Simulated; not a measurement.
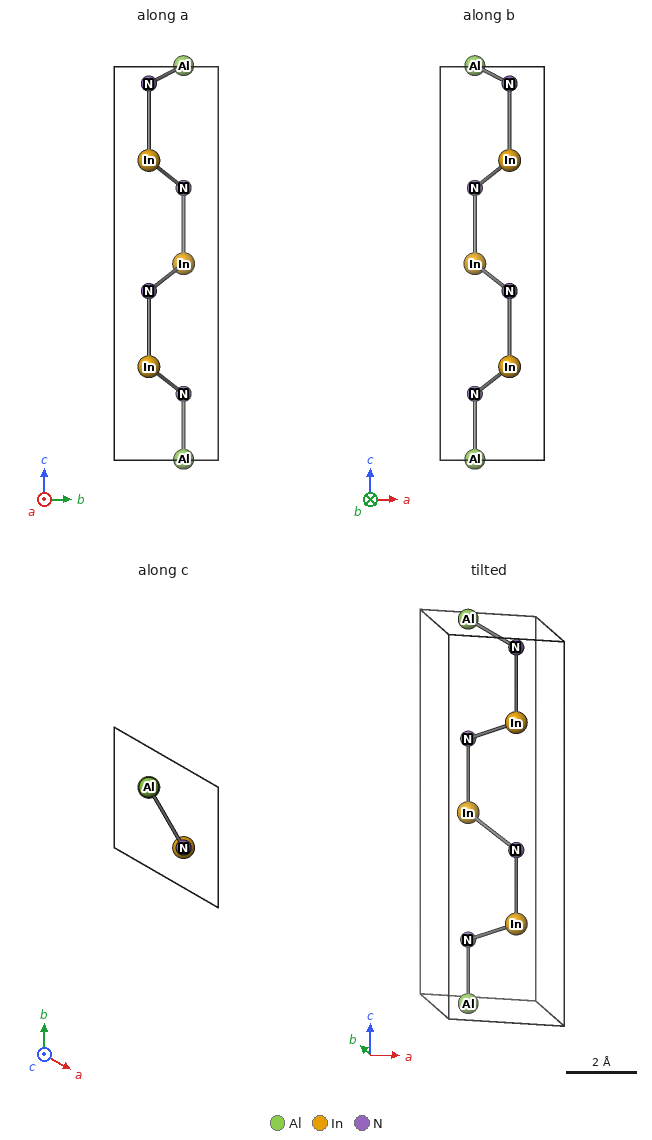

View along the a axis, along the b axis, along the c axis and slightly off an axis, drawn as a ball-and-stick model. Thin lines show the conventional unit cell, with boundary atoms drawn in all their periodic places.

Lattice parameters: a = 3.4608 Å, b = 3.4608 Å, c = 11.3115 Å, α = 90.000°, β = 90.000°, γ = 120.000°.

Write the structure as a CIF in P1 with every atom of the cell, with free fractional coordinates to two decimals.

```cif
data_structure
_symmetry_space_group_name_H-M 'P 1'
_symmetry_Int_Tables_number 1
_cell_length_a 3.4608
_cell_length_b 3.4608
_cell_length_c 11.3115
_cell_angle_alpha 90.000
_cell_angle_beta 90.000
_cell_angle_gamma 120.000
_cell_volume 117.33
loop_
_atom_site_label
_atom_site_type_symbol
_atom_site_fract_x
_atom_site_fract_y
_atom_site_fract_z
_atom_site_occupancy
Al1 Al 0.3333 0.6667 0.00 1
In1 In 0.3333 0.6667 0.50 1
In2 In 0.6667 0.3333 0.24 1
In3 In 0.6667 0.3333 0.76 1
N1 N 0.3333 0.6667 0.17 1
N2 N 0.3333 0.6667 0.69 1
N3 N 0.6667 0.3333 0.43 1
N4 N 0.6667 0.3333 0.96 1
```

The structure comes from a structure type filled with these elements by a generator (whether the compound takes this form wasn't checked). Atoms and cell were optimised with the program, DFT, PBE, plane waves, PAW.

Run time: the PBE relaxation behind this (8 atoms in its input) took 51 s (wall time) on 2 threads of AMD EPYC 7R13 (Zen 3), with a peak memory of 0.6 GiB. Launch command: `dft run input.yaml --threads 2 --pin off --max-ram 29491MiB --backend cpu --events-out ev --progress --plain --runs-dir out`. The host was shared with other jobs. The program was a development build.
